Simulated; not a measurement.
System: EuF₂, space group Fm-3m (No. 225) (cell built by us, not taken from a database).

Starting cell:
```xyz
3
Lattice="0.0000 2.8980 2.8980 2.8980 0.0000 2.8980 2.8980 2.8980 0.0000" Properties=species:S:1:pos:R:3 pbc="T T T"
Eu    0.0000    0.0000    0.0000
F     1.4490    1.4490    1.4490
F     4.3470    4.3470    4.3470
```

How it was computed, with an electronic-structure code: plane-wave density functional theory, PAW datasets, Gaussian smearing 0.05 eV: magnetic starts at the geometry given; energies counted from the first row's state on a like mesh; signs (u up, d down) over the magnetic atoms in order; propagation vectors in reciprocal vectors of the given cell. Level: PBE, collinear spin. Hubbard U_eff: Eu 6 eV.

```
            setting   value
            PAW set  soft_2
        wave cutoff  420 eV
k mesh of first row   8×8×8
```

Key: 1 = ferromagnetic (signs u); 2 = no spin polarisation; 3 = antiferromagnetic, doubled cell, propagation vector 0, 0, 1/2 (signs ud); 4 = antiferromagnetic, doubled cell, propagation vector 0, 1/2, 1/2 (signs ud); 5 = small parallel starting moments (signs u).

What does the calculation give for the energy relative to the first start of each magnetic start?

Among these starts the lowest are no. 4, no. 3, no. 1 and no. 5, which are equal within what the calculation resolves; no. 2 is 3128 meV/atom higher. In rising order: no. 4 (0), no. 3 (0), no. 1 (0), no. 5 (0), no. 2 (3128), in meV/atom. The largest moment, in μB, is 6.766 for no. 1, 0.000 for no. 2, 6.766 for no. 3, 6.766 for no. 4 and 6.766 for no. 5. The pressure, in GPa, is 4.24 for no. 1, −2.08 for no. 2, 4.22 for no. 3, 4.22 for no. 4 and 4.24 for no. 5. The gap on the k mesh, in eV, is 2.517 for no. 1, 0.000 for no. 2, 2.717 for no. 3, 2.689 for no. 4 and 2.517 for no. 5.

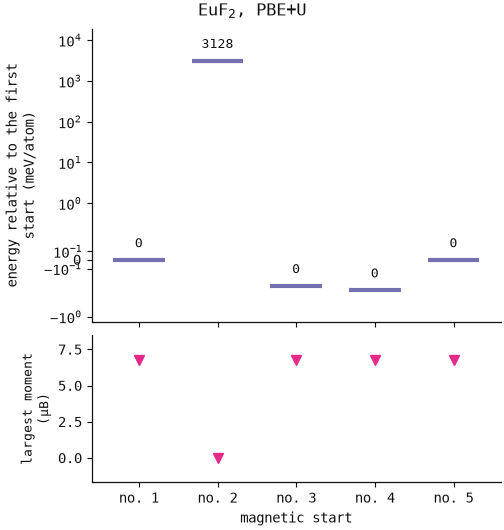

The energy axis is linear near zero and logarithmic beyond.

Cost: 5 of the runs behind this (inputs of 3 to 6 atoms) needed 1.7 to 5.3 s of wall time each (median 2.5 s), on 4 threads of Intel Xeon Platinum 8259CL (Skylake/Cascade Lake). Among them: PBE+U single point, 2.5 s. Launch command: `dft run input.yaml --threads 4 --pin off --max-ram 9216MiB --backend cpu --events-out ev --progress --plain --runs-dir out`. The hosts were shared, and the program was a development build.
